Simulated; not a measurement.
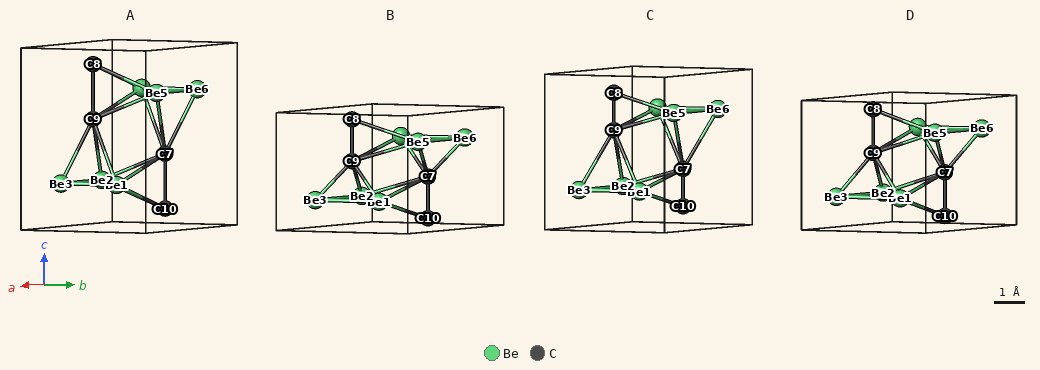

4 geometries from one relaxation of a crystal of Be$_{3}$C$_{2}$ (a generated structure, set up in P6_3/mmc) (coarse preliminary run), in shuffled order. The picture is a ball-and-stick view of the cell of the calculation, seen from a free direction.

Theory: DFT PBE, scalar-relativistic, plane waves, PAW. Set-up: plane-wave cutoff 420 eV; k-point mesh 6 × 6 × 4; occupations gaussian; smearing width 0.1 eV; no spin polarisation; cell and atoms relaxed; force threshold 0.04 eV/Å; at most 70 steps.

Q: Order the frames from highest to lowest energy.

A: A, C, D, B. They are steps 0, 3, 6, 12, at +1141 meV per atom, +644 meV per atom, +154 meV per atom relative to the last. The largest moves relative to the cell, 0.11 Å, are those of Be and C atoms. Largest moves by element: C 0.11 Å, Be 0.11 Å. The volume changes by −28.5 %, with a = b 4.421 → 4.649 Å (+5.2 %), c 6.257 → 4.048 Å (−35.3 %). Among the contacts that change: Be–C 2.463 → 1.845 Å, C–C 1.889 → 1.436 Å, Be–Be 1.974 → 2.258 Å, Be–Be 2.448 → 2.391 Å. The space group stays P6_3/mmc (No. 194). After 11 accepted moves (12 points after the start) the energy has fallen by 1141 meV per atom. Largest force component: 2.4 eV/Å at the start, 0.0045 eV/Å at the end. Pressure: −19.47 GPa at the start and 0.05 GPa at the end. The SCF was repeated once at an unchanged geometry on a basis and grid sized afresh for the cell, which shifted the energy by 0.4 meV per atom at most.

Limits of the set-up: without a dispersion correction the spacing of layers or molecules that only dispersion holds together is unreliable.

Run time: the PBE cell relaxation behind this (10 atoms in its input) needed 24 s on one thread of Intel Xeon Platinum 8581C (Emerald Rapids), with a peak memory of 0.4 GiB. The command was `dft run input.yaml --threads 1 --pin off --max-ram 2560MiB --backend cpu --events-out ev --progress --plain --runs-dir out`. The host was shared, and the program was a development build.
